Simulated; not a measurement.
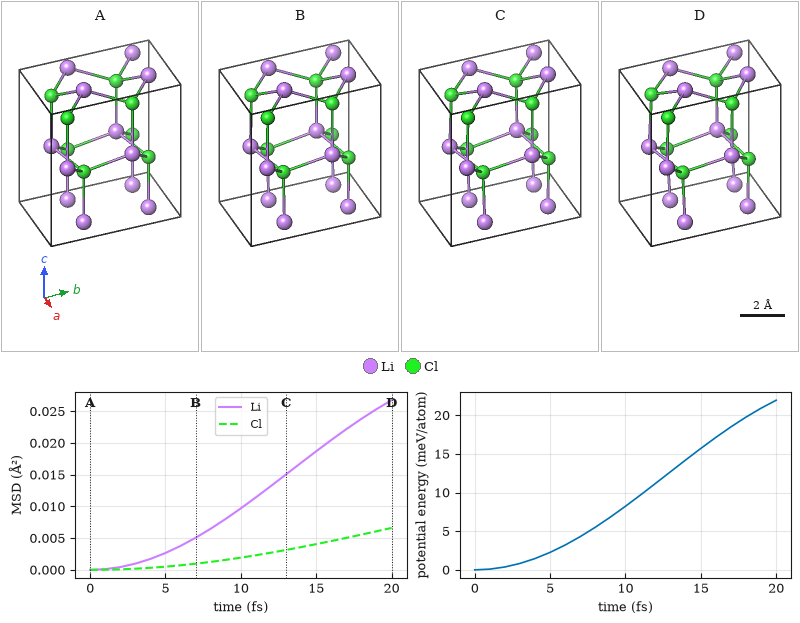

A Born-Oppenheimer molecular dynamics run of a 16-atom cell of LiCl (built on the wurtzite type), 20 fs long. Frames (A at 0 fs, B at 7 fs, C at 13 fs, D at 20 fs) and the history of the run. A ball-and-stick model of the simulation cell, seen slightly off an axis. Bonds to atoms that aren't drawn are left out.

Method: DFT, r2SCAN, plane waves, PAW. Run with plane-wave cutoff 500 eV; k-point mesh 3 × 3 × 2; Fermi-Dirac smearing 0.026 eV; Nosé-Hoover thermostat (NVT); set temperature 300 K; time step 1 fs.

Q: What do the frames and curves show?

A: Root-mean-square distances from the starting positions over the second half, with the common drift of all atoms taken out: Li 0.14 Å, Cl 0.06 Å. The run lasts only 20 fs, too short to tell vibration from diffusion. The mean temperature in the second half is 173 K (standard deviation 36 K). That is still far from the set 300 K: the thermostat hasn't settled it within this run. The temperature is still falling (264 K in the second quarter, 139 K in the last), so the run isn't equilibrated. The potential energy still changes at the end, so equilibrium isn't shown. The potential energy in the second half lies on average 15.5 meV per atom above the first frame. The conserved quantity stays between 0 and 0.02 meV per atom of its start. A straight-line fit has a slope that amounts to +0.022 meV per atom over 20 fs (under 0.1 % of the mean kinetic energy), its mean offset in the second half is under 0.1 %, and the ripple about the line is under 0.1 % of the kinetic energy's fluctuation. With a drift under 2 % and a ripple under 7 %, the integration is accurate.

The run took 4 min on 4 threads of Intel(R) Xeon(R) Processor @ 2.50GHz (Skylake/Cascade Lake), on a shared host, peak memory 1.4 GiB.
